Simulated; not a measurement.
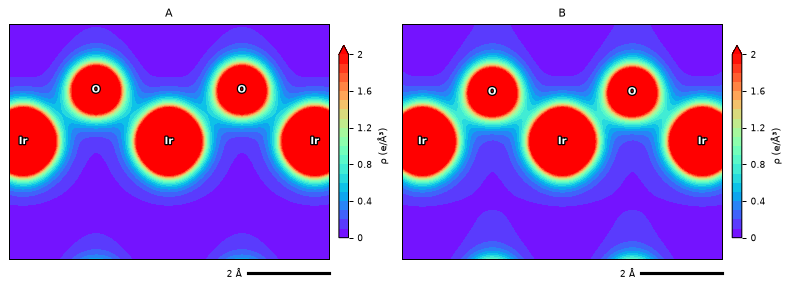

IrO. The valence electron density of two cells that differ in size, on the (11̄0) plane of each (indices in the axes of the calculation cell), at one length scale and on one colour scale: A has 16.3 Å³ an atom and B 14.4.

Space group F-43m; started from the zinc blende prototype, which need not be the ambient phase; computed without spin polarisation.

These are results of DFT PBE, scalar-relativistic, plane waves, PAW, not measurements.

The density is the valence pseudo-density of a PAW calculation; it isn't the true density close to the nuclei.

The larger cell:

```yaml
crystal:
  lattice:
    - [0.00000, 2.53417, 2.53417]
    - [2.53417, 0.00000, 2.53417]
    - [2.53417, 2.53417, 0.00000]
  atoms:
    - { symbol: Ir, position: [0.00000, 0.00000, 0.00000] }
    - { symbol: O, position: [0.25000, 0.25000, 0.25000] }
```

The smaller cell: a = 3.439 Å, b = 3.439 Å, c = 3.439 Å, α = 60.00°, β = 60.00°, γ = 60.00°.

**What does the compression do to the bonding and the properties?**

From the larger cell to the smaller, the shortest Ir–O contact goes from 2.19 to 2.11 Å, and the density at its midpoint from 0.62 to 0.75 e/Å³; the pressure goes from −21 to −9 GPa.

Of two timed runs behind this (PBE single point; inputs of 2 atoms), the shorter took 4.4 s of wall time and the longer 4.8 s, on one thread of Intel Xeon Platinum 8488C (Sapphire Rapids). Launch command: `dft run input.yaml --threads 1 --pin off --max-ram 2560MiB --backend cpu --events-out ev --progress --plain --runs-dir out`. The hosts were shared with other jobs. The program was a development build.
